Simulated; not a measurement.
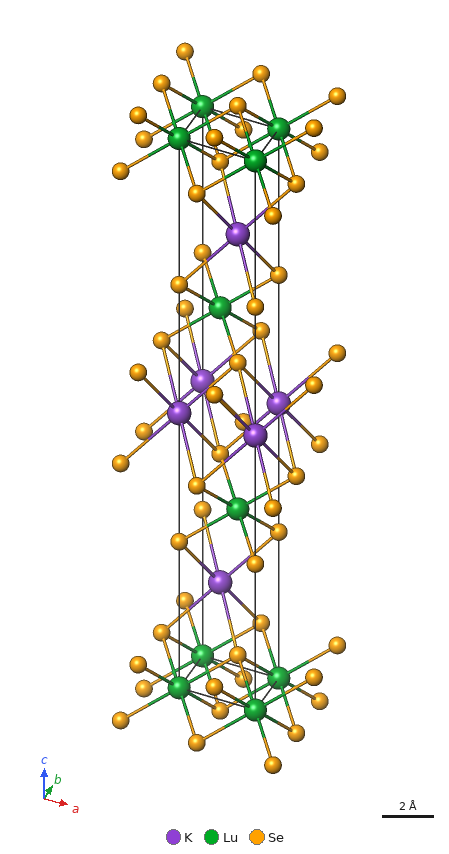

The image is a ball-and-stick drawing of a crystal, viewed slightly off an axis. The parallelepiped is the conventional unit cell. Some atoms of the next cells are drawn as well.

KLuSe2, α-NaFeO₂ type, space group R-3m (No. 166), a = 4.140 Å, b = 4.140 Å, c = 23.003 Å, α = 90.00°, β = 90.00°, γ = 120.00°. The initial geometry was a structure type filled with these elements by a generator (whether the compound takes this form wasn't checked). Earlier steps of the study may have refined or changed the cell and positions. The program was used for an electronic-structure calculation on it.

This one geometry was computed with an electronic-structure code (DFT, plane waves, PAW) at four levels of theory: PBE with spin-orbit coupling, r2SCAN, PBEsol and LDA.

Q: Which level gives the highest pressure at this volume, and what does that say about its equilibrium volume?

A: Highest: PBE with spin-orbit coupling (-0.1 GPa), which points to the largest equilibrium volume. Lowest, with the smallest volume: LDA (-4.1 GPa). Levels within 0.5 GPa of each other can't be told apart.

Q: How does the band gap change with the level of theory?

A: LDA: a gap of 1.82 eV on the k-mesh; PBE with spin-orbit coupling: a gap of 1.83 eV on the k-mesh; PBEsol: a gap of 1.90 eV on the k-mesh; r2SCAN: a gap of 2.40 eV on the k-mesh.

Q: Collect the results in a table.

A:
| level | cutoff (eV) | k-mesh of the run's cell | gap (eV) | pressure (GPa) |
| --- | --- | --- | --- | --- |
| PBE with spin-orbit coupling | 420 | 10×10×10 | 1.83 | -0.1 |
| r2SCAN | 500 | 10×10×10 | 2.40 | -1.0 |
| PBEsol | 420 | 10×10×10 | 1.90 | -2.2 |
| LDA | 420 | 10×10×10 | 1.82 | -4.1 |

Gaps are taken on the k-mesh, the band path or extra points of each run.

Wall time of the runs with 4 atoms in the input: PBEsol single point, 22 s; LDA single point, 22 s; r2SCAN single point, 61 s; PBE single point with spin-orbit coupling, 3.6 min. They ran on 2 threads of Arm Neoverse V1. Launch command: `dft run input.yaml --threads 2 --pin off --max-ram 2662MiB --backend cpu --events-out ev --progress --plain --runs-dir out`. The times give a sense of scale, and aren't a controlled comparison. The hosts were shared, and the program was a development build.
